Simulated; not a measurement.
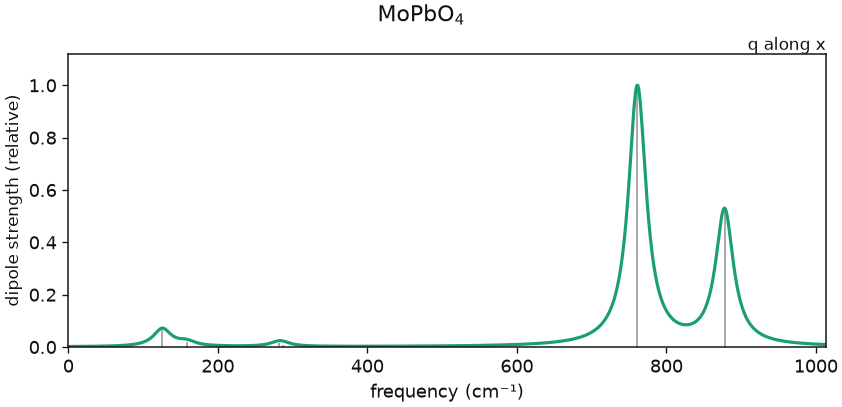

The plot gives the computed polar optical modes, transverse and longitudinal, approaching the zone centre along x for MoPbO₄, space group F-43m (No. 216) (cell built by us, not taken from a database). Lines are broadened by Lorentzians of 29 cm⁻¹ full width; the spectrum is scaled to its strongest line.

The given structure:
```
Mo Pb O
1.0
     0.00000    4.82044    4.82044
     4.82044    0.00000    4.82044
     4.82044    4.82044    0.00000
Mo Pb O
1 1 4
Direct
  0.75000 0.75000 0.75000
  0.00000 0.00000 0.00000
  0.85639 0.43084 0.85639
  0.43084 0.85639 0.85639
  0.85639 0.85639 0.43084
  0.85639 0.85639 0.85639
```

Calculation: optical phonons of an insulator on the approach to the zone centre along x, y and z with the field of polar modes, imaginary frequencies are negative; plane waves with PAW datasets. Level: PBE, no spin polarisation.

- wave cutoff: 420 eV
- k mesh: 4×4×4
- occupations: fixed
- pressure: 0 GPa

Which of the stronger lines are transverse and which longitudinal?

The transverse (TO, twofold) lines lie at 125.7 and 761.1 and the longitudinal (LO) ones at 877.7 cm⁻¹, the same along x, y and z by the cubic symmetry.

The computed values:

```json
{"at": "x", "frequency (cm⁻¹)": "6.2", "degeneracy": "3", "dipole strength ((D/Å)²/amu)": "0"}
{"at": "x", "frequency (cm⁻¹)": "125.7", "degeneracy": "2", "dipole strength ((D/Å)²/amu)": "6.76"}
{"at": "x", "frequency (cm⁻¹)": "158.1", "degeneracy": "1", "dipole strength ((D/Å)²/amu)": "1.72"}
{"at": "x", "frequency (cm⁻¹)": "280.2", "degeneracy": "2", "dipole strength ((D/Å)²/amu)": "0"}
{"at": "x", "frequency (cm⁻¹)": "282.1", "degeneracy": "2", "dipole strength ((D/Å)²/amu)": "1.65"}
{"at": "x", "frequency (cm⁻¹)": "286.8", "degeneracy": "1", "dipole strength ((D/Å)²/amu)": "0.586"}
{"at": "x", "frequency (cm⁻¹)": "761.1", "degeneracy": "2", "dipole strength ((D/Å)²/amu)": "98.6"}
{"at": "x", "frequency (cm⁻¹)": "877.7", "degeneracy": "1", "dipole strength ((D/Å)²/amu)": "51.2"}
{"at": "x", "frequency (cm⁻¹)": "913.4", "degeneracy": "1", "dipole strength ((D/Å)²/amu)": "0"}
```

The PBE phonon run behind this needed 2.1 min of wall time on one thread of AMD EPYC 7R43 (Zen 3), with a peak memory of 1.1 GiB. The command was `dft run input.yaml --threads 1 --pin off --max-ram 2560MiB --backend cpu --events-out ev --progress --plain --runs-dir out`. The host was shared, and the program was a development build.
